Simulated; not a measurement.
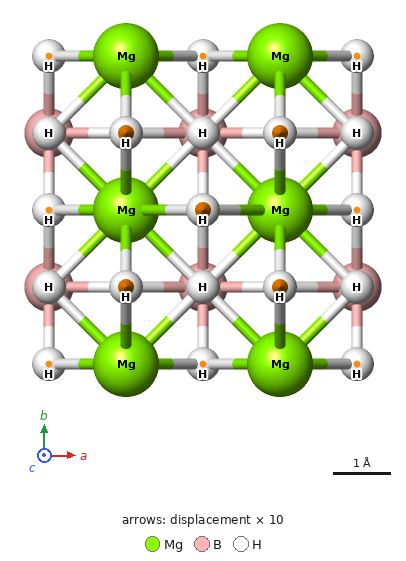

This is a relaxation of crystalline MgBH5 (built on the MgPPd5-123 type type). The starting structure is drawn; orange arrows show the displacements (the part carried along by the change of the cell is left out), magnified 10 times.

A ball-and-stick model of the atoms within 4.2 Å of the atom that moves most (axes of the cell of the calculation), seen along the c axis.

All numbers below come from DFT, r2SCAN+rVV10, plane waves, PAW. (plane-wave cutoff 500 eV; k-point mesh 8 × 8 × 4; occupations fermi dirac; smearing width 0.03 eV; no spin polarisation; cell and atoms relaxed; force threshold 0.01 eV/Å; at most 120 steps)

**Atoms of which element are displaced furthest, and by how much?**

Hydrogen: up to 0.073 Å, against 0.000 Å for magnesium.

**What happened in the run?**

After 4 accepted moves (6 points after the start) the energy has fallen by 16.0 meV per atom. Largest force component: 0.54 eV/Å at the start, 0.00035 eV/Å at the end. Pressure: 1.86 GPa at the start and 0.02 GPa at the end. The line search rejected the trial step at point 1 of the run, counted from 0. At 1 point the geometry stayed and the basis and grid were re-selected for the new cell (energy shift of 0.1 meV per atom at most each time). The largest moves relative to the cell, 0.073 Å, are those of H atoms. Mg and B stay in place. The drawn cell changes as follows: a = b 2.742 → 2.790 Å (+1.7 %), c 5.414 → 5.381 Å (−0.6 %); the volume changes by +2.9 %. Some distances before and after: H–Mg 2.288 → 2.352 Å, Mg–Mg 2.742 → 2.790 Å, H–Mg 1.939 → 1.973 Å, B–H 1.627 → 1.607 Å. The space group stays P4/mmm (No. 123).

The r2SCAN+rVV10 relaxation behind this (7 atoms in its input) took 12 s of wall time on 4 threads of Arm Neoverse V1, with a peak memory of 0.47 GiB. The command was `dft run input.yaml --threads 4 --pin off --max-ram 4608MiB --backend cpu --events-out ev --progress --plain --runs-dir out`. The host was shared, and the program was a development build.
